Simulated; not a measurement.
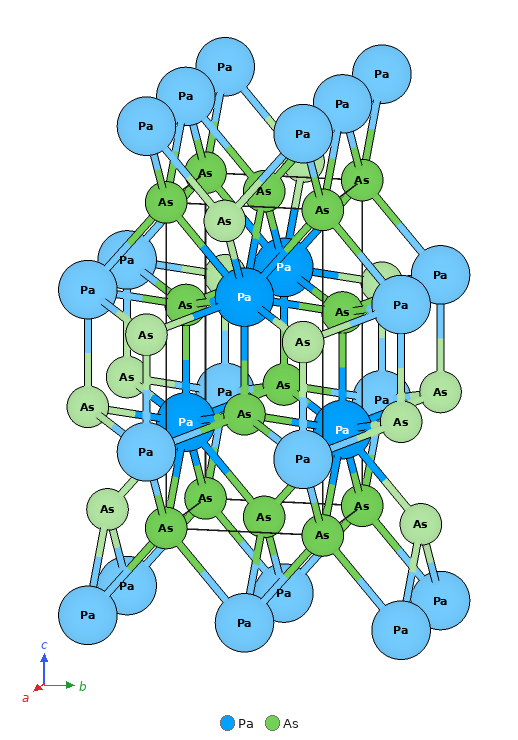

The crystal in a ball-and-stick representation, seen slightly off an axis. Atoms at the boundary of the conventional unit cell (the box) are drawn once for each face, edge or corner they touch. The bonded neighbours beyond the faces are included, in fainter colours.

Bonding distances used: As–Pa up to 3.76 Å (cut-off distances).

> What ratio of elements does the structure have?

PaAs2. The cell holds 2 Pa, 4 As, counting shared atoms by their share.

> Give the crystal system and centring.

Primitive tetragonal.

> Name the space group.

P4/nmm (No. 129), with Pa on 2c, As on 2c and As on 2a.

> Does the bonding give isolated units, chains, sheets or a framework?

The bonds build a three-dimensional framework.

It derives from a structure type known for this compound. The cell was then set to another volume. It was relaxed at fixed volume with DFT PBE+U, scalar-relativistic, plane waves, PAW.

Run time: the PBE+U fixed-volume relaxation behind this (6 atoms in its input) took 28 s (wall time) on 4 threads of Intel Xeon 6975P-C (Granite Rapids), with a peak memory of 0.91 GiB. The host was shared, so the time is rough. The program was a development build.
